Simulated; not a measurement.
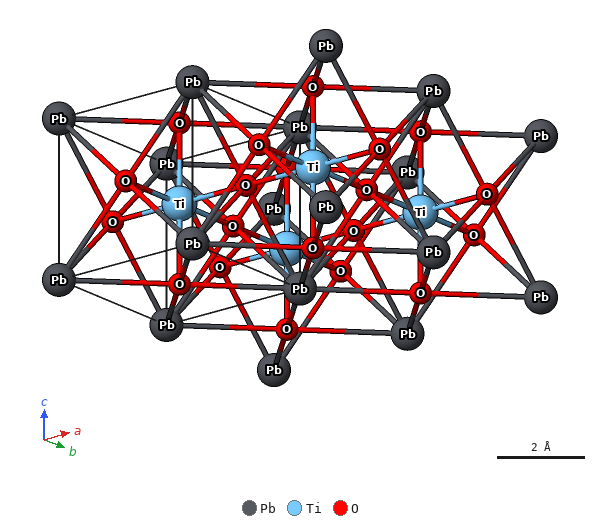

Fig. 1: The input geometry (ball-and-stick view of the cell of the calculation, repeated 2 × 2 × 1, seen at an oblique angle).

Single-point calculation of TiPbO3

System: TiPbO3 (Pm-3m, 5 atoms in the cell).
Method: DFT PBE, scalar-relativistic, plane waves, PAW, no spin polarisation.

The structure was built on a prototype by a generator; it need not be a known phase. It belongs to a series of runs on one base structure; here: band edges and mean potential of the bulk.

### Input file
```yaml
crystal:
  lattice:
    - [3.9664957943, 0.0, 0.0]
    - [0.0, 3.9664957943, 0.0]
    - [0.0, 0.0, 3.9664957943]
  atoms:
    - { symbol: Pb, position: [0.0, 0.0, 0.0] }
    - { symbol: Ti, position: [0.5, 0.5, 0.5] }
    - { symbol: O, position: [0.0, 0.5, 0.5] }
    - { symbol: O, position: [0.5, 0.5, 0.0] }
    - { symbol: O, position: [0.5, 0.0, 0.5] }
basis:
  ecutwfc: 420
kpoints:
  mp_grid: { grid: [8, 8, 8] }
  band_path: { path: [VBM, CBM], npoints: 2 }
hamiltonian:
  xc: pbe
scf:
  occupations: { method: gaussian, width: 0.02 }
output:
  forces: true
  stress: true
  eigenvalues: true
```

Machine: 4 threads of Arm Neoverse V2, 24 GiB of memory available, shared host.

Run as:
```bash
dft run input.yaml --threads 4 --pin off --max-ram 9216MiB --backend cpu --events-out ev --progress --plain --runs-dir out
```

### What the program printed
```
Engine: dft, aarch64-unknown-linux-gnu
Pseudopotentials: kind: paw
Pseudopotential: Pb, paw, valence charge 14, recommended cutoff 420 eV (normal), Pb.paw
Pseudopotential: Ti, paw, valence charge 12, recommended cutoff 420 eV (normal), Ti.paw
Pseudopotential: O, paw, valence charge 6, recommended cutoff 420 eV (normal), O.paw
Functional definition: PBE
  parameter kappa = 0.804
  parameter beta = 0.06672455060314922
  exchange = pbe_x(kappa = kappa, mu = beta*pi^2/3)
  correlation = pbe_c(beta = beta)
Crystal: 5 atoms, lattice volume = 62.405 Å³
Basis set: ecut = 420 eV, 1213 PW (Γ), exchange–correlation on 54×54×54 points (8 copies of the dense FFT grid, shifted against one another)
Bands: 27, of which v1, the nominal top of the filled ones, is band 22 counted from 1 (21 counted from 0)
Symmetry: 48 space group operations
Space group: Pm-3m (ITA 221), of the structure as read, at distance tolerance 4.0e-5 Å
k-points: 35 of 512
Non-local potential: Pb, projectors of the file, l = 0: 2, l = 1: 2, l = 2: 2, l = 3: 2
Non-local potential: Ti, projectors of the file, l = 0: 3, l = 1: 2, l = 2: 3, l = 3: 1
Non-local potential: O, projectors of the file, l = 0: 2, l = 1: 2, l = 2: 1
PAW form: soft (Blöchl's): semilocal exchange-correlation on the pseudo side does not see the compensation charge
PAW one-centre angular grid: Pb, 590 points (default); XC on 64 Gauss nodes
PAW one-centre angular grid: Ti, 590 points (default); XC on 64 Gauss nodes
PAW one-centre angular grid: O, 110 points (default); XC on 64 Gauss nodes
Initial density: superposition of atomic densities (neutral atoms: chi_scale 0, normalization atom), corrected by the library's trained network
Initial wavefunctions: pseudopotential atomic-orbital guess
Functional: x = pbe(κ = 0.804, μ = 0.2195149727645171), c = pbe(β = 0.06672455060314922)
SCF iter   1: F=—  HF=-16112.338356 eV  |F-HF|=—  |Δ(HF+E_count)|=         —  Δρ=1.35e-3  dr2=1.52e-3  ethr=1.77e-3  ⟨swp⟩=6.7  Hψ=4480  notcnv=0
preconditioner: auto → Resta (q_TF=auto, 2.574 Å⁻¹)  ε∞=6.2  [insulator: Δε(μ)=1.623 eV  Ē_g=12.384 eV  σ=0.020 eV  W_gap=1.00  n_scr=18 (ndim 8)  ℏωp=28.2 eV  f_vac=0.000  D(μ)=0.00/eV (n_scr^D=0)  ε∞_Penn≈6.2]
SCF iter   2: F=—  HF=-16112.338427 eV  |F-HF|=—  |Δ(HF+E_count)|=   7.10e-5  Δρ=6.92e-4  dr2=4.83e-4  ethr=3.46e-6  ⟨swp⟩=2.0  Hψ=1416  notcnv=0  defer=20
SCF iter   3: F=—  HF=-16112.338459 eV  |F-HF|=—  |Δ(HF+E_count)|=   3.21e-5  Δρ=1.78e-4  dr2=2.44e-5  ethr=1.10e-6  ⟨swp⟩=2.0  Hψ=1207  notcnv=0  defer=21
SCF iter   4: F=—  HF=-16112.337757 eV  |F-HF|=—  |Δ(HF+E_count)|=   7.02e-4  Δρ=4.41e-5  dr2=1.21e-6  ethr=5.55e-8  ⟨swp⟩=2.4  Hψ=1643  notcnv=0  defer=21
iter 5 did not close the SCF: its close was put off for the readings that it lacked (scf_convergence_deferred on its scf_iter line)
SCF iter   5: F=-16112.337757 eV  HF=-16112.337757 eV  |F-HF|=6.53e-8  |Δ(HF+E_count)|=   6.60e-8  Δρ=1.20e-5  dr2=4.73e-8  ethr=2.75e-9  ⟨swp⟩=2.0  Hψ=1236  notcnv=0  defer=21
SCF iter   6: F=-16112.337757 eV  HF=-16112.337757 eV  |F-HF|=1.87e-10  |Δ(HF+E_count)|=   7.41e-8  Δρ=2.98e-6  dr2=4.15e-9  ethr=1.07e-10  ⟨swp⟩=5.7  Hψ=3829  notcnv=0
SCF 1 converged in 6 iterations: F = -16112.337757 eV  dr2 = 4.15e-9
  greatest PAW one-centre occupation: 0.999 electrons in one spin orbital (limit 2), on the Ti atom at site 1 (counted from 0), in its partial waves of l = 0
NSCF: frozen V_eff on 20 k-points
NSCF: frozen V_eff on 20 k-points
NSCF: frozen V_eff on 20 k-points
NSCF: frozen V_eff on 15 k-points
NSCF: frozen V_eff on 8 k-points
NSCF: frozen V_eff on 8 k-points
NSCF: frozen V_eff on 8 k-points
NSCF: frozen V_eff on 8 k-points
NSCF: frozen V_eff on 8 k-points
NSCF: frozen V_eff on 3 k-points
SCF converged after 6 iterations
Free energy (F): -16112.337757 eV
Harris-Foulkes:  -16112.337757 eV  (|F-HF|=1.87e-10)
Internal energy: -16112.337757 eV  (E = F + TS)
E sigma→0 (E₀):  -16112.337757 eV
Fermi energy:    11.318301 eV
--- Per-component energies (eV) ---
  E_band       = -166.776831
  E_kinetic    = 1082.707494
  E_local      = -2587.310588  (includes V_loc(G=0)·N_el)
  E_nonlocal   = 496.326030
  E_hartree    = 991.041077
  E_xc         = -542.438287
  E_vxc        = -540.289506  (∫ρ·V_xc dr)
  E_paw        = -11919.777955  (= ΣΔE_a)
  E_vpaw       = -600.298227  (= ΣTr[D̂ρ^β])
  E_aug_tail   = 0.007506  (compensation charges beyond the density's cutoff)
  E_ewald      = -3632.893033
  E_smearing   = -0.000000  (= −TS)
  E_closure    = -0.000000  (closes the sum)
  Σ components = -16112.337757   (vs F -16112.337757, Δ=0.00e0)
--- Forces (eV/Å), atoms counted from 1 ---
  atom   1  Pb     0.00000000     0.00000000     0.00000000
  atom   2  Ti    -0.00000000    -0.00000000    -0.00000000
  atom   3  O      0.00000000    -0.00000000     0.00000000
  atom   4  O     -0.00000000     0.00000000     0.00000000
  atom   5  O      0.00000000    -0.00000000     0.00000000
  max |Σ_I F_I| component: 1.09e-29 eV/Å
--- Stress (GPa, compression-positive) ---
       -0.001510       0.000000       0.000000
        0.000000      -0.001510       0.000000
       -0.000000       0.000000      -0.001510
  P = ⅓ Tr σ = -0.0015 GPa (-0.015 kbar)
--- Band table (eV; the first three rows and the last of 35) ---
  k-point 0: bands = ["-46.3890", "-22.6168", "-22.6168", "-22.6168", "-7.3664", "-6.3146", "-6.3146", "-5.0947", "-5.0947", "-5.0947", "-4.9542", "-4.9542", "4.5669", "6.7089", "6.7089", "6.7089", "9.0653", "9.0653", "9.0653", "9.5420", "9.5420", "9.5420", "12.1460", "12.1460", "12.1460", "14.2219", "14.2219"]
  k-point 1: bands = ["-46.3889", "-22.6252", "-22.6165", "-22.6165", "-7.2967", "-6.2889", "-6.2888", "-5.1006", "-5.1006", "-5.0942", "-4.9836", "-4.9508", "4.2814", "6.7703", "6.7703", "6.9081", "8.9149", "8.9149", "9.0297", "9.2704", "9.4850", "9.4850", "12.1469", "12.4326", "12.4326", "14.2224", "14.6676"]
  k-point 2: bands = ["-46.3885", "-22.6454", "-22.6158", "-22.6158", "-7.1220", "-6.2273", "-6.2215", "-5.1149", "-5.1149", "-5.0930", "-5.0598", "-4.9434", "3.7928", "6.7953", "6.9428", "6.9428", "8.4989", "8.4989", "8.9473", "9.3023", "9.4867", "9.4867", "12.1492", "13.0282", "13.0282", "14.2236", "15.2313"]
  k-point 34: bands = ["-46.3861", "-22.6684", "-22.6684", "-22.6684", "-6.2036", "-6.2036", "-6.2036", "-5.0526", "-5.0526", "-4.7007", "-4.7007", "-4.7007", "4.8128", "5.2153", "5.2153", "5.2153", "5.6623", "6.1896", "6.1896", "10.1576", "10.1576", "10.1576", "14.0906", "14.0906", "14.0906", "17.1365", "17.1365"]
```

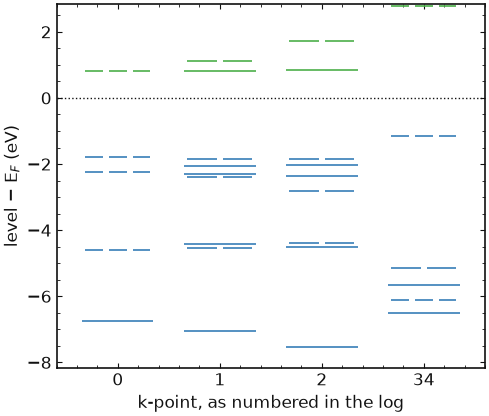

Fig. 2: Kohn–Sham levels near the Fermi level (dotted) at the few k-points that the log prints; levels within 0.02 eV of each other stand side by side. Among these points the highest filled and lowest empty levels are 1.99 eV apart; the gap on the full mesh, 1.66 eV, has an edge at a point that isn't printed.

### Summary

```json
{"quantity": "outcome", "value": "converged"}
{"quantity": "space group (tolerance 0.01 Å)", "value": "Pm-3m (221)"}
{"quantity": "electrons treated", "value": "44"}
{"quantity": "free energy", "value": "−16112.3378 eV"}
{"quantity": "Fermi energy", "value": "11.318 eV"}
{"quantity": "gap on the k-point mesh", "value": "1.66 eV"}
{"quantity": "gap on the band path", "value": "1.66 eV"}
{"quantity": "pressure", "value": "0.00 GPa"}
{"quantity": "largest force (length of the vector)", "value": "under 0.001 eV/Å"}
{"quantity": "wall time", "value": "2.1 s (CPU time 7.4 s)"}
{"quantity": "peak memory", "value": "0.39 GiB"}
```

Spin–orbit coupling is left out, which matters for Pb.
